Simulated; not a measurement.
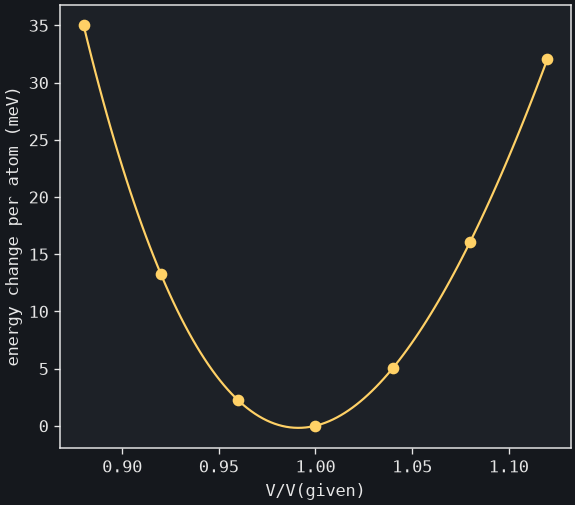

The picture above shows the energy change per atom against V/V(given) for Yb, space group Im-3m (No. 229).

The given structure:
```xyz
1
Lattice="-2.0387 2.0387 2.0387 2.0387 -2.0387 2.0387 2.0387 2.0387 -2.0387" Properties=species:S:1:pos:R:3 pbc="T T T"
Yb    0.0000    0.0000    0.0000
```

Computed with an electronic-structure code: plane-wave DFT, scalar-relativistic PAW made under PBE with cores redone for the functional, no dispersion; the given relaxed cell is scaled uniformly, energy at zero smearing counts from the unscaled cell, pressure at the given Fermi-Dirac smearing is positive in compression. Level: r2SCAN, no spin polarisation.

```
       setting     value
   wave cutoff    500 eV
smearing width    0.1 eV
        k mesh  12×12×12
```

V(given) is 33.89 Å³/atom.

From this curve and the settings, what does the calculation give for the pressure at the same points?

The pressure falls from 3.45 GPa at V/V(given) 0.88 to −1.95 GPa at 1.12, and changes sign near 1.00.

```
V/V(given)  pressure (GPa)
      0.88            3.45
      0.92            2.05
      0.96            0.90
      1.00           -0.04
      1.04           -0.81
      1.08           -1.44
      1.12           -1.95
```

Run times: 7 timed runs behind this (r2SCAN equation of state) needed 12 to 17 s of wall time each (median 13 s), on one thread of Intel Xeon Platinum 8259CL (Skylake/Cascade Lake). Launch command: `dft run input.yaml --threads 1 --pin off --max-ram 3584MiB --backend cpu --events-out ev --progress --plain --runs-dir out`. The hosts were shared with other jobs. The program was a development build.
